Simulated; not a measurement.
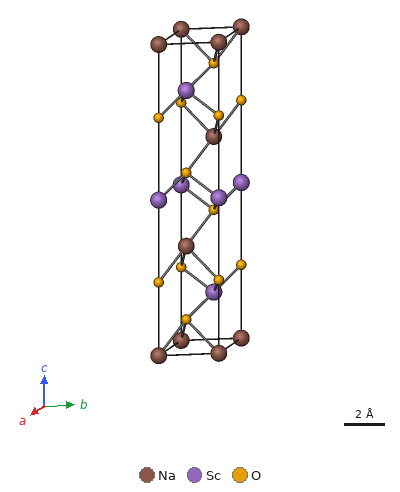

The structure (ball-and-stick view of the cell 3 times as large as that of the calculation, set on its symmetry axes, seen slightly off an axis).

**What a change does: band-structure calculation on NaScO2**

System: NaScO2 (R-3m, 4 atoms in the cell).
Method of run 1: DFT, r2SCAN, plane waves, PAW, no spin polarisation.

The structure was built on a prototype by a generator; it need not be a known phase. The geometry comes from this level: r2SCAN (a point of a series of strains). Text and figures count atoms from 1; the logs count them from 0 in places.

**Input, run 1**
```yaml
crystal:
  lattice:
    - [1.5387213065, 0.8883811606, 5.4567916272]
    - [-1.5387213065, 0.8883811606, 5.4567916272]
    - [0.0, -1.7767623211, 5.4567916272]
  atoms:
    - { symbol: Na, position: [1.0, 0.0, 0.0] }
    - { symbol: Sc, position: [0.5, 0.5, 0.5] }
    - { symbol: O, position: [0.2356425235, 0.2356425235, 0.2356425235] }
    - { symbol: O, position: [0.7643574765, 0.7643574765, 0.7643574765] }
kpoints:
  mp_grid: { grid: [10, 10, 10] }
  band_path:
    path:
      - [0.0, 0.0, 0.0]
      - [0.5, 0.5, 0.5]
      - [0.8143226216, 0.1856773784, 0.5]
      - [0.5, -0.1856773784, 0.1856773784]
      - [0.5, 0.0, 0.0]
      - [0.3428386892, -0.3428386892, 0.0]
      - [0.6571613108, 0.0, 0.3428386892]
      - [0.5, 0.0, 0.5]
      - [-0.005208, -0.005208, -0.005208]
      - [0.0, 0.5, 0.5]
    npoints: 1
hamiltonian:
  xc: r2scan
scf:
  occupations: { method: fixed }
  n_extra_bands: 5
output:
  forces: true
  stress: true
  eigenvalues: true
```

Launched with:
```bash
dft run input.yaml --threads 2 --pin off --max-ram 2211MiB --backend cpu --events-out ev --progress --plain --runs-dir out
```

Hardware: 2 threads of Intel Xeon (Sapphire Rapids), 64 GiB of memory available, shared host.

**Output, shortened to warnings, some set-up lines, iterations and results (run 1)**
```
Basis set: ecut = 500 eV, 1159 PW (Γ), FFT grids on a1−a3, a2−a3, a3, exchange–correlation on 96×96×180 points (64 copies of the dense FFT grid, shifted against one another)
Symmetry: 12 space group operations
k-points: 116 of 1000
Initial density: superposition of atomic densities (neutral atoms: chi_scale 0, normalization atom), corrected by the library's trained network
[...]
SCF iter   1: F=—  HF=-4773.497300 eV  |F-HF|=—  |Δ(HF+E_count)|=         —  Δρ=1.42e-2  dr2=1.04e-1  dr2_τ=1.55e-1  ethr=1.77e-3  ⟨swp⟩=3.7  Hψ=9768  notcnv=0  defer=256
SCF iter   2: F=—  HF=-4773.592553 eV  |F-HF|=—  |Δ(HF+E_count)|=   9.53e-2  Δρ=1.09e-2  dr2=4.06e-2  dr2_τ=8.16e-3  ethr=3.25e-4  ⟨swp⟩=2.0  Hψ=5281  notcnv=0  defer=249
SCF iter   3: F=—  HF=-4773.583417 eV  |F-HF|=—  |Δ(HF+E_count)|=   9.14e-3  Δρ=2.90e-3  dr2=2.33e-3  dr2_τ=2.62e-4  ethr=1.27e-4  ⟨swp⟩=2.0  Hψ=3419  notcnv=0  defer=336
SCF iter   4: F=—  HF=-4773.583242 eV  |F-HF|=—  |Δ(HF+E_count)|=   1.75e-4  Δρ=1.11e-3  dr2=1.72e-4  dr2_τ=5.14e-5  ethr=7.29e-6  ⟨swp⟩=2.3  Hψ=3504  notcnv=0  defer=348
SCF iter   5: F=—  HF=-4773.583251 eV  |F-HF|=—  |Δ(HF+E_count)|=   9.02e-6  Δρ=1.65e-4  dr2=6.45e-6  dr2_τ=1.53e-6  ethr=5.36e-7  ⟨swp⟩=2.0  Hψ=3070  notcnv=0  defer=213
SCF iter   6: F=—  HF=-4773.583252 eV  |F-HF|=—  |Δ(HF+E_count)|=   1.10e-6  Δρ=4.27e-5  dr2=2.05e-7  dr2_τ=1.04e-7  ethr=2.02e-8  ⟨swp⟩=2.1  Hψ=3505  notcnv=0  defer=118
SCF iter   7: F=-4773.583252 eV  HF=-4773.583252 eV  |F-HF|=4.39e-9  |Δ(HF+E_count)|=   3.40e-7  Δρ=6.60e-6  dr2=5.36e-9  dr2_τ=2.21e-9  ethr=3.13e-10  ⟨swp⟩=8.5  Hψ=10698  …
SCF 1 converged in 7 iterations: F = -4773.583252 eV  dr2 = 5.36e-9
NSCF: frozen V_eff on 10 k-points
SCF converged after 7 iterations
Free energy (F): -4773.583252 eV
Harris-Foulkes:  -4773.583252 eV  (|F-HF|=4.39e-9)
Internal energy: -4773.583252 eV  (E = F + TS)
E sigma→0 (E₀):  -4773.583252 eV
Fermi energy:    7.306975 eV
--- Per-component energies (eV) ---
  E_band       = -341.053367
  E_kinetic    = 743.101235
  E_local      = -2424.415475  (includes V_loc(G=0)·N_el)
  E_nonlocal   = 288.548440
  E_hartree    = 842.788428
  E_xc         = -289.162110
  E_vxc        = -415.888016  (∫ρ·V_xc dr)
  E_paw        = -1550.611925  (= ΣΔE_a)
  E_vpaw       = -246.114804  (= ΣTr[D̂ρ^β])
  E_aug_tail   = 0.002065  (compensation charges beyond the density's cutoff)
  E_vtau       = 28.138464  (kinetic-family band-sum trace: ∫τ·v_τ [+ j·A + Jᵃ·Aᵃ] dr)
  E_ewald      = -2383.505270
  E_core_change = -0.328641  (= ΣΔE_core)
  E_smearing   = -0.000000  (= −TS)
  E_closure    = -0.000000  (closes the sum)
  Σ components = -4773.583252   (vs F -4773.583252, Δ=0.00e0)
--- Forces (eV/Å), atoms counted from 1 ---
  atom   1  Na    -0.00000000     0.00000000     0.00000000
  atom   2  Sc    -0.00000000     0.00000000    -0.00000000
  atom   3  O      0.00000000    -0.00000000    -0.00058225
  atom   4  O     -0.00000000     0.00000000     0.00058225
  max |Σ_I F_I| component: 2.31e-18 eV/Å
--- Stress (GPa, compression-positive) ---
        9.316192       0.000000      -0.000000
        0.000000       9.316192      -0.000000
       -0.000000      -0.000000       0.009173
  P = ⅓ Tr σ = 6.2139 GPa (62.139 kbar)
```

For run 2 the input was changed thus:
```diff
-  xc: r2scan
+  xc: pbe
-  occupations: { method: fixed }
+  occupations: { method: fermi_dirac, width: 0.02 }
+  write_density: true
+  write_potential: true
+  elf: true
+  volumetric_format: npy
```

Predict how the results change.

The total energies belong to different methods, so their difference says nothing on which is more stable or more accurate. The gap on the mesh goes from 4.50 to 3.97 eV. The pressure goes from 6.21 to 9.56 GPa. The largest force goes from 0.001 to 0.085 eV/Å. The functional changes from r2SCAN to PBE. The SCF takes 6 iterations against 7. The default cutoff goes from 500 to 420 eV with the change. The plane waves at Γ go from 1159 to 877. On the same kind of shared host run 2 took about 0.57 times as long.

**Output, shortened to warnings, some set-up lines, iterations and results (run 2)**
```
Basis set: ecut = 420 eV, 877 PW (Γ), FFT grids on a1−a2, a2, −a2+a3, exchange–correlation on 48×80×48 points (8 copies of the dense FFT grid, shifted against one another)
Symmetry: 12 space group operations
k-points: 116 of 1000
Initial density: superposition of atomic densities (neutral atoms: chi_scale 0, normalization atom), corrected by the library's trained network
[...]
SCF iter   1: F=—  HF=-4763.416622 eV  |F-HF|=—  |Δ(HF+E_count)|=         —  Δρ=9.27e-4  dr2=2.00e-4  ethr=1.77e-3  ⟨swp⟩=5.5  Hψ=9973  notcnv=0
SCF iter   2: F=—  HF=-4763.416895 eV  |F-HF|=—  |Δ(HF+E_count)|=   2.73e-4  Δρ=5.55e-4  dr2=6.63e-5  ethr=6.26e-7  ⟨swp⟩=2.7  Hψ=5802  notcnv=0  defer=116
SCF iter   3: F=—  HF=-4763.416944 eV  |F-HF|=—  |Δ(HF+E_count)|=   4.87e-5  Δρ=2.90e-4  dr2=2.06e-5  ethr=2.07e-7  ⟨swp⟩=2.0  Hψ=3248  notcnv=0  defer=116
SCF iter   4: F=—  HF=-4763.416976 eV  |F-HF|=—  |Δ(HF+E_count)|=   3.23e-5  Δρ=1.23e-4  dr2=2.83e-6  ethr=6.42e-8  ⟨swp⟩=2.0  Hψ=2969  notcnv=0  defer=116
SCF iter   5: F=—  HF=-4763.416987 eV  |F-HF|=—  |Δ(HF+E_count)|=   1.05e-5  Δρ=3.93e-5  dr2=2.59e-7  ethr=8.83e-9  ⟨swp⟩=2.0  Hψ=3016  notcnv=0  defer=116
SCF iter   6: F=-4763.416988 eV  HF=-4763.416988 eV  |F-HF|=4.79e-8  |Δ(HF+E_count)|=   1.23e-6  Δρ=9.17e-6  dr2=1.77e-8  ethr=3.13e-10  ⟨swp⟩=10.9  Hψ=15371  notcnv=0
SCF 1 converged in 6 iterations: F = -4763.416988 eV  dr2 = 1.77e-8
NSCF: frozen V_eff on 10 k-points
SCF converged after 6 iterations
Free energy (F): -4763.416988 eV
Harris-Foulkes:  -4763.416988 eV  (|F-HF|=4.79e-8)
Internal energy: -4763.416988 eV  (E = F + TS)
E sigma→0 (E₀):  -4763.416988 eV
Fermi energy:    9.693732 eV
--- Per-component energies (eV) ---
  E_band       = -307.966002
  E_kinetic    = 741.106701
  E_local      = -2423.447219  (includes V_loc(G=0)·N_el)
  E_nonlocal   = 290.310772
  E_hartree    = 841.788171
  E_xc         = -295.936003
  E_vxc        = -374.294563  (∫ρ·V_xc dr)
  E_paw        = -1533.739169  (= ΣΔE_a)
  E_vpaw       = -225.223800  (= ΣTr[D̂ρ^β])
  E_aug_tail   = 0.005029  (compensation charges beyond the density's cutoff)
  E_ewald      = -2383.505270
  E_smearing   = -0.000000  (= −TS)
  E_closure    = 0.000000  (closes the sum)
  Σ components = -4763.416988   (vs F -4763.416988, Δ=0.00e0)
--- Forces (eV/Å), atoms counted from 1 ---
  atom   1  Na    -0.00000000    -0.00000000     0.00000000
  atom   2  Sc    -0.00000000     0.00000000    -0.00000000
  atom   3  O      0.00000000     0.00000000     0.08473935
  atom   4  O     -0.00000000    -0.00000000    -0.08473935
  max |Σ_I F_I| component: 4.34e-19 eV/Å
--- Stress (GPa, compression-positive) ---
       12.429250       0.000000      -0.000000
        0.000000      12.429250      -0.000000
       -0.000000      -0.000000       3.836053
  P = ⅓ Tr σ = 9.5649 GPa (95.649 kbar)
```

**The two runs side by side**

| quantity | run 1 | run 2 |
| --- | --- | --- |
| outcome | converged | converged |
| free energy per atom (eV) | −1193.3958 | −1190.8542 |
| gap on the mesh (eV) | 4.50 | 3.97 |
| pressure (GPa) | 6.21 | 9.56 |
| largest force (eV/Å) | 0.001 | 0.085 |
| SCF iterations | 7 | 6 |
| irreducible k-points | 116 | 116 |
| plane waves at Γ | 1159 | 877 |
| wall time (shared host) | 5.3 s | 3 s |
